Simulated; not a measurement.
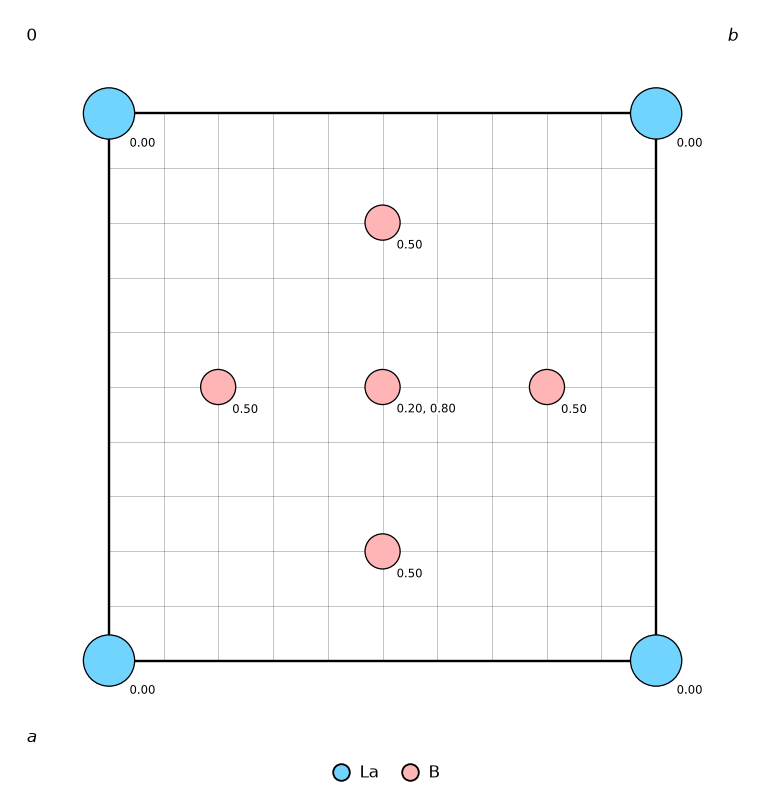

Plan of a unit cell projected along c (a down the page, b across); the numbers are heights as fractions of c, and atoms on the cell's edges are repeated. The grid marks tenths of a and b. Source: coordinates from a relaxation with DFT, PAW plane waves, pbe; the starting structure was generated, so it need not be a known form of this composition. Geometry calculated from the standardised cell; symmetry tolerance 0.002 Å.

a = 4.153 Å, b = 4.153 Å, c = 4.162 Å, α = 90.00°, β = 90.00°, γ = 90.00°.

Q: What does the cell contain?

A: 1 La, 6 B: LaB6, Z = 1.

Q: Give the fractional coordinates of all atoms, to two places.

A:
```tsv
atom	x	y	z
La	0.00	0.00	0.00
B	0.50	0.20	0.50
B	0.50	0.50	0.20
B	0.50	0.80	0.50
B	0.50	0.50	0.80
B	0.20	0.50	0.50
B	0.80	0.50	0.50
```

The run behind this (7 atoms in its input) took 22 s on 2 threads of Arm Neoverse V2, with a peak memory of 0.35 GiB. The host was shared, and the program was a development build.
